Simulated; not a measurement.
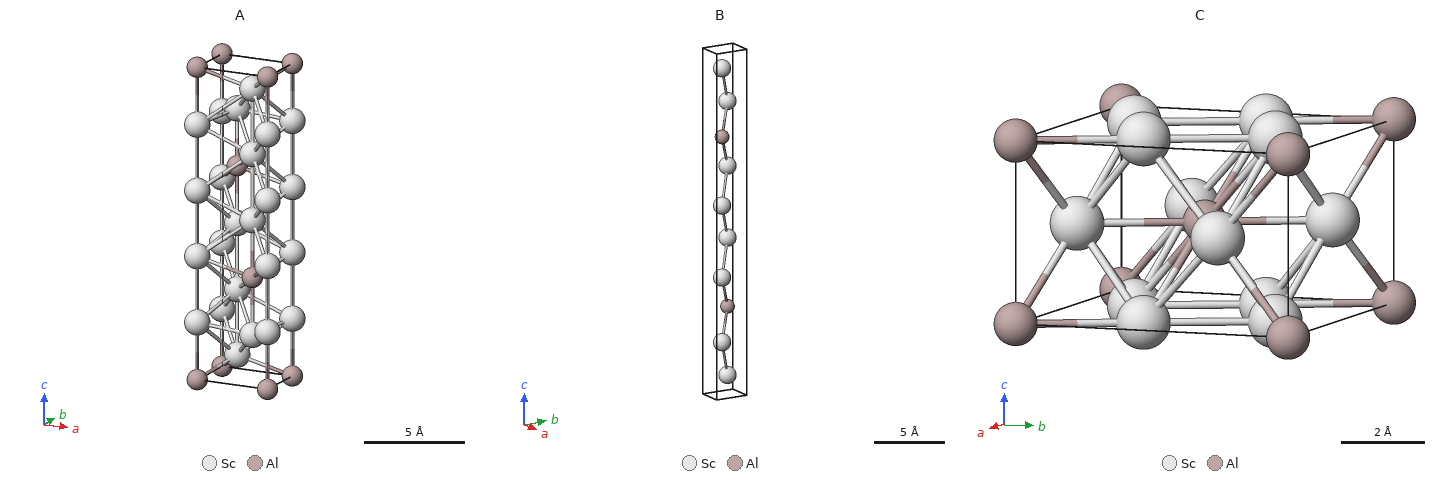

Three structures of Sc4Al, each relaxed to rest (conventional cells in solid outline, small ones repeated, each panel with its own scale). Method: DFT PBE, scalar-relativistic, plane waves, PAW, without spin polarisation.

Name the structure in each panel.

A: 15 atoms a cell on a rhombohedral (trigonal R) lattice, R-3m; B: 10 atoms a cell on a primitive hexagonal lattice, P6_3/mmc; C: 10 atoms a cell on a body-centred tetragonal lattice, I4/m.

Which of these is lowest in energy, and how far above it do the others lie?

A, then C (+37 meV/atom) and B (+109 meV/atom), energies at zero smearing.

Collect the results in a table.

| panel | structure | E − E(lowest) (meV/atom) | volume (Å³/atom) | gap (eV) |
| --- | --- | --- | --- | --- |
| A | R-3m | 0 | 22.4 | metal |
| C | I4/m | 37 | 22.4 | metal |
| B | P6_3/mmc | 109 | 23.2 | metal |

Some of these may be structure types tried for this composition rather than known phases, and the most stable form need not be among them. Gaps are taken on the k-mesh, the band path or extra points of each run.

Wall times: PBE cell relaxation (2 runs, 5 to 10 atoms), 40 to 52 s each on one thread of AMD EPYC 9R45 (Zen 5); PBE single point (5 atoms), 2.1 min on one thread of Arm Neoverse V2. This isn't a like-for-like benchmark. The hosts were shared, so the times are rough. The program was a development build.
